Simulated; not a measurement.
## C: band-structure calculation (part 1 of 2)

The run: band-structure calculation of C (4 atoms in the cell). Method and program: DFT, HSE06, plane waves, PAW, no spin polarisation (unnamed code).

The structure was built on a prototype by a generator. The geometry comes from this level: r2SCAN (a point of a series of strains). It belongs to a series of runs on one base structure; here: uniaxial_x strain -5.0%. Figures and captions count atoms from 1; the log counts them from 0 in places.

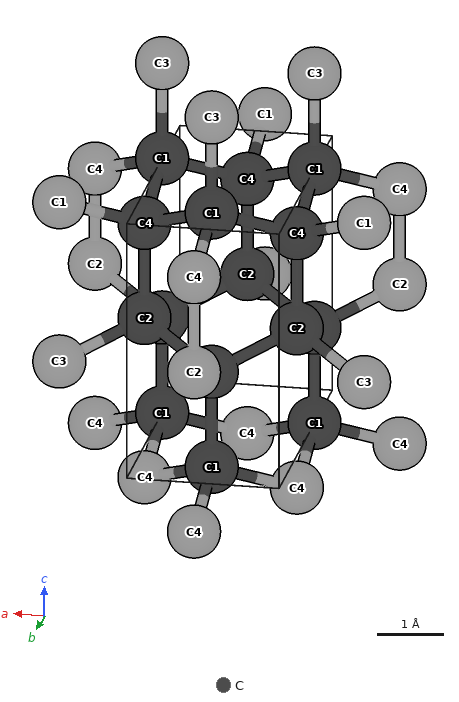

**Figure 1.** The input geometry (ball-and-stick view of the cell 2 times as large as that of the calculation, set on its symmetry axes, seen at an oblique angle; neighbours outside the cell are drawn fainter; atoms are numbered from 1 in the order of the input).

## The input
```yaml
crystal:
  lattice:
    - [2.3780356032, 0.0, 0.0]
    - [-1.1890178016, 2.1678307826, 0.0]
    - [0.0, 0.0, 4.1688692921]
  atoms:
    - { symbol: C, position: [0.3340956365, 0.6681912729, 0.000594531] }
    - { symbol: C, position: [0.6659043635, 0.3318087271, 0.500594531] }
    - { symbol: C, position: [0.3340956365, 0.6681912729, 0.374405469] }
    - { symbol: C, position: [0.6659043635, 0.3318087271, 0.874405469] }
kpoints:
  mp_grid: { grid: [9, 9, 4] }
  band_path:
    path:
      - [0.0, 0.0, 0.0]
      - [0.5, 0.0, 0.0]
      - [0.3333333333, 0.3333333333, 0.0]
      - [0.0, 0.0, 0.5]
      - [0.5, 0.0, 0.5]
      - [0.3333333333, 0.3333333333, 0.5]
      - [0.341146, 0.329427, 0.0]
    npoints: 1
hamiltonian:
  xc: hse06
scf:
  occupations: { method: fixed }
  n_extra_bands: 5
output:
  forces: true
  stress: true
  eigenvalues: true
  write_density: true
  write_potential: true
  elf: true
  volumetric_format: npy
```

Hardware: 2 threads of Arm Neoverse V1, 112 GiB of memory available, shared host.

Launched with:
```bash
dft run input.yaml --threads 2 --pin off --max-ram 2211MiB --backend cpu --events-out ev --progress --plain --runs-dir out
```

## Output
```
Warning: output.stress: scf.convergence.dr2_threshold = 1e-7 eV (the SCF's general default) is looser than the 4e-10 eV advised for a printed stress (1e-10 eV for each atom of the cell: 4). What an SCF threshold leaves in a stress goes as its square root, and in the free energy as the threshold itself, and one threshold admits the most on a small cell: of the crystals measured, under no hybrid functional and no lock of the moments, on runs that ended without the residual-converged pass, on stresses that held no estimate of that error, the worst erred by over 100 MPa in a component at 1e-7 eV an atom and by under 5 at 1e-10. Set scf.convergence.dr2_threshold to 4e-10 eV or tighter. The threshold is an SCF's pass mark: one that does not reach it within its budget of iterations ends unconverged, or closes short of it on a stop that the run arms, and scf.convergence.dr2_threshold's page says what that costs each kind of run
Warning: output.stress: scf.exx.energy_threshold = 1e-6 eV is looser than the 4e-8 eV advised for a stress under a hybrid functional (1e-8 eV for each atom of the cell: 4). Every SCF of the exchange loop can meet its threshold on dr2 while the loop round them stops early: no threshold on dr2 bounds what that leaves in the stress. Set scf.exx.energy_threshold to 4e-8 eV or tighter. The threshold is the loop's pass mark: a loop that does not reach it within its budget of cycles ends unconverged, and scf.exx.energy_threshold's page has the law
scf.n_extra_bands = 5 over 8 filled bands (N_el = 16.0): the run solves 13 bands
Engine: dft, aarch64-unknown-linux-gnu
Pseudopotentials: kind: paw
Pseudopotential: C, paw, valence charge 4, recommended cutoff 420 eV (normal), C.paw
Functional definition: HSE06
  parameter a = 0.25
  parameter omega = 0.11/bohr
  exchange = pbe_x - a*pbe_x_sr(omega) + a*exact_x_sr(omega)
  correlation = pbe_c
davidson cushion auto → on  (no smearing: the cushion is to keep the highest requested band from converging to the state above it; pin scf.eigensolver.cushion to override)
Crystal: 4 atoms, lattice volume = 21.491 Å³
Basis set: ecut = 420 eV, 401 PW (Γ), exchange–correlation on 32×36×60 points (8 copies of the dense FFT grid, shifted against one another)
Bands: 13, of which v1, the nominal top of the filled ones, is band 8 counted from 1 (7 counted from 0)
Symmetry: 8 space group operations
Space group: Cmcm (ITA 63), of the structure as read, at distance tolerance 2.8e-5 Å
k-points: 75 of 324
Non-local potential: C, projectors of the file, l = 0: 2, l = 1: 2, l = 2: 1
PAW form: soft (Blöchl's): semilocal exchange-correlation on the pseudo side does not see the compensation charge
PAW frozen core: C, regenerated for the run's functional, and the local potential with it (the file was generated under x = pbe(κ = 0.804, μ = 0.2195149727645171), c = pbe(β = 0.06672455060314922))
PAW one-centre angular grid: C, 110 points (default); XC on 64 Gauss nodes
Initial density: superposition of atomic densities (neutral atoms: chi_scale 0, normalization atom), corrected by the library's trained network
Initial wavefunctions: pseudopotential atomic-orbital guess
Functional: x = pbe(κ = 0.804, μ = 0.2195149727645171), c = pbe(β = 0.06672455060314922), warm-up for x = pbe(κ = 0.804, μ = 0.2195149727645171) + 0.25 (exact − pbe) at short range (hse, ω = 0.20786987370883472 Å⁻¹), c = pbe(β = 0.06672455060314922); HSE06 as pw.x's `hse` composes it (authors' and Libxc's form: `xc: wpbeh`)
SCF iter   1: F=—  HF=-1002.861971 eV  |F-HF|=—  |Δ(HF+E_count)|=         —  Δρ=6.83e-3  dr2=5.26e-3  ethr=1.77e-3  ⟨swp⟩=5.8  Hψ=4759  notcnv=0
preconditioner: auto → none  [insulator: Δε(μ)=2.769 eV  Ē_g=18.249 eV  n_scr=2 (ndim 8)  ℏωp=32.0 eV  f_vac=0.000]
SCF iter   2: F=-1002.860445 eV  HF=-1002.860607 eV  |F-HF|=1.61e-4  |Δ(HF+E_count)|=   1.36e-3  Δρ=2.85e-3  dr2=7.44e-4  ethr=3.29e-5  ⟨swp⟩=3.0  Hψ=2413  notcnv=1  defer=2
SCF 1 stopped early in 2 iterations: F = -1002.860445 eV  dr2 = 7.44e-4
  greatest PAW one-centre occupation: 0.654 electrons in one spin orbital (limit 2), on the C atom at site 3 (counted from 0), in its partial waves of l = 0
Initial density: handed on by an earlier stage of this run
Initial wavefunctions: those handed on with the density
Functional: x = pbe(κ = 0.804, μ = 0.2195149727645171) + 0.25 (exact − pbe) at short range (hse, ω = 0.20786987370883472 Å⁻¹), c = pbe(β = 0.06672455060314922); HSE06 as pw.x's `hse` composes it (authors' and Libxc's form: `xc: wpbeh`)
Exchange kernel: α = 0.2500, screened, ω = 0.2079 Å⁻¹, Wigner–Seitz truncation, v(0) = 1043.4587 eV·Å³, q-mesh 9×9×4, nearest image of the exchange supercell L = 16.68 Å, pair-density grid 15×15×24, without the augmentation charges, whose exchange is taken in its separable form by FFT convolution over the k-point mesh (sized by the pseudopotential files, 15×15×30 at the most), smooth part of the exact exchange by density-matrix convolution
Frozen-core exchange: fock
SCF iter   1: F=—  HF=-1003.220048 eV  |F-HF|=—  |Δ(HF+E_count)|=         —  Δρ=1.09e-2  dr2=1.18e-2  ethr=4.65e-5  ⟨swp⟩=5.3  Hψ=4194  notcnv=0
preconditioner: auto → none  [insulator: Δε(μ)=3.751 eV  Ē_g=20.669 eV  n_scr=2 (ndim 8)  ℏωp=32.0 eV  f_vac=0.000]
SCF iter   2: F=—  HF=-1003.215352 eV  |F-HF|=—  |Δ(HF+E_count)|=   4.70e-3  Δρ=4.47e-3  dr2=1.74e-3  ethr=4.65e-5  ⟨swp⟩=2.9  Hψ=2383  notcnv=0
iter 3 solved again at ethr=3.29e-7 eV; its pass at ethr=9.68e-6 eV (dr2=5.27e-5 eV) is discarded
SCF iter   3: F=—  HF=-1003.218362 eV  |F-HF|=—  |Δ(HF+E_count)|=   3.01e-3  Δρ=9.42e-4  dr2=5.77e-5  ethr=3.29e-7  ⟨swp⟩=2.6  Hψ=5019  notcnv=0
SCF iter   4: F=—  HF=-1003.218344 eV  |F-HF|=—  |Δ(HF+E_count)|=   1.85e-5  Δρ=2.27e-4  dr2=7.92e-6  ethr=3.29e-7  ⟨swp⟩=2.0  Hψ=2250  notcnv=0
SCF iter   5: F=-1003.218388 eV  HF=-1003.218389 eV  |F-HF|=8.80e-7  |Δ(HF+E_count)|=   4.54e-5  Δρ=1.01e-4  dr2=1.52e-6  ethr=2.12e-8  ⟨swp⟩=3.7  Hψ=3280  notcnv=0  defer=1
SCF 2 stopped early in 5 iterations: F = -1003.218388 eV  dr2 = 1.52e-6
  Residual-converged pass: ⟨swp⟩=3.0  Hψ=2356  notcnv=0  max |occ|·‖R‖ = 6.5e-6 eV (tolerance 6.7e-6 eV)  dr2=1.53e-6  dr2_onsite=1.13e-8  max |Δocc| = 0.0e0
  greatest PAW one-centre occupation: 0.658 electrons in one spin orbital (limit 2), on the C atom at site 3 (counted from 0), in its partial waves of l = 0
hybrid outer 1: dexx = +4.012e-3 eV, tail = 2.07e-5 eV
Exchange kernel: α = 0.2500, screened, ω = 0.2079 Å⁻¹, Wigner–Seitz truncation, v(0) = 1043.4587 eV·Å³, q-mesh 9×9×4, nearest image of the exchange supercell L = 16.68 Å, pair-density grid 15×15×24, without the augmentation charges, whose exchange is taken in its separable form by FFT convolution over the k-point mesh (sized by the pseudopotential files, 15×15×30 at the most), smooth part of the exact exchange by density-matrix convolution
Frozen-core exchange: fock
SCF iter   1: F=—  HF=-1003.218433 eV  |F-HF|=—  |Δ(HF+E_count)|=         —  Δρ=7.77e-5  dr2=6.13e-7  ethr=6.48e-7  ⟨swp⟩=2.9  Hψ=2500  notcnv=0
preconditioner: auto → none  [insulator: Δε(μ)=3.835 eV  Ē_g=20.684 eV  n_scr=2 (ndim 8)  ℏωp=32.0 eV  f_vac=0.000]
SCF iter   2: F=—  HF=-1003.218433 eV  |F-HF|=—  |Δ(HF+E_count)|=   1.05e-7  Δρ=1.73e-5  dr2=2.42e-8  ethr=3.14e-9  ⟨swp⟩=3.3  Hψ=3050  notcnv=0
SCF iter   3: F=—  HF=-1003.218433 eV  |F-HF|=—  |Δ(HF+E_count)|=   2.24e-9  Δρ=8.84e-6  dr2=1.02e-8  ethr=7.39e-11  ⟨swp⟩=4.0  Hψ=3350  notcnv=0  defer=4
SCF iter   4: F=-1003.218433 eV  HF=-1003.218433 eV  |F-HF|=3.22e-10  |Δ(HF+E_count)|=   1.23e-8  Δρ=2.21e-6  dr2=4.94e-10  ethr=6.14e-11  ⟨swp⟩=3.5  Hψ=2565  notcnv=0  defer=4
SCF 3 converged in 4 iterations: F = -1003.218433 eV  dr2 = 4.94e-10
  Residual-converged pass: ⟨swp⟩=3.0  Hψ=2474  notcnv=0  max |occ|·‖R‖ = 6.0e-7 eV (tolerance 6.3e-7 eV)  dr2=5.08e-10  dr2_onsite=2.72e-11  max |Δocc| = 0.0e0
```

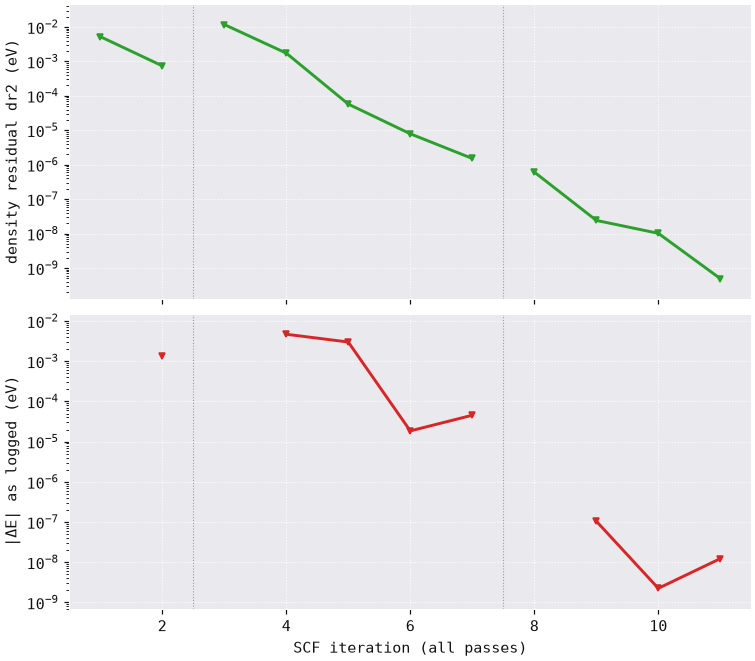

**Figure 2.** Convergence of the self-consistent field: density residual dr2 and size of the energy change against the SCF iteration. The run starts with a semilocal functional; after that each stretch between dotted lines is one SCF of the hybrid functional between two exact rebuilds of the exchange operator by the outer loop. Early passes are stopped at a loose threshold. The passes take 2, 5 and 4 iterations.

```
hybrid outer 2: dexx = +3.542e-7 eV, tail = 9.22e-9 eV, Δε = 2.99e-3 eV (about 6.73e-5 eV left of the loop's levels), ΔF = 5.02e-4 eV/Å (tail 1.54e-4)
the search or the solves at the SCF's close seem to have found levels that the self-consistency loop had missed (the run counts 1). By its estimate they hold under 1e-12 electrons; where the run keeps them, the occupations were computed again with them
NSCF: frozen V_eff on 7 k-points
hybrid SCF converged: 2 outer / 9 inner (+2 warm-up), last move |dexx| = 3.54e-7 eV, tail = 9.22e-9 eV
Stability not checked: this state was not tested for a lower state beside it, because the functional holds exact exchange (a hybrid, or Hartree-Fock), whose exchange loop this test does not read (fock_operator; see scf.lower_state_search)
Free energy (F): -1003.218433 eV
Frozen-core exchange: fock
Harris-Foulkes:  -1003.218433 eV  (|F-HF|=3.22e-10)
Internal energy: -1003.218433 eV  (E = F + TS)
E sigma→0 (E₀):  -1003.218433 eV
Fermi energy:    14.294727 eV
--- Per-component energies (eV) ---
  E_band       = 55.873496
  E_kinetic    = 375.964677
  E_local      = -235.666187  (includes V_loc(G=0)·N_el)
  E_nonlocal   = 106.089894
  E_hartree    = 52.409879
  E_xc         = -159.414156
  E_vxc        = -195.980496  (∫ρ·V_xc dr)
  E_exx        = -37.190196  (= α·E_x^exact, valence–valence)
  E_paw        = -397.811342  (= ΣΔE_a)
  E_vpaw       = -24.973932  (= ΣTr[D̂ρ^β])
  E_aug_tail   = 0.000033  (compensation charges beyond the density's cutoff)
  E_ewald      = -707.532161
  E_core_change = -0.068873  (= ΣΔE_core)
  E_smearing   = -0.000000  (= −TS)
  E_closure    = -0.000000  (closes the sum)
  Σ components = -1003.218433   (vs F -1003.218433, Δ=-1.14e-13)
```

Run time: the HSE06 single point behind this (4 atoms in its input) took 48 s of wall time on 2 threads of Arm Neoverse V1. The machine was shared, so the time is rough. The unnamed code was a development build.
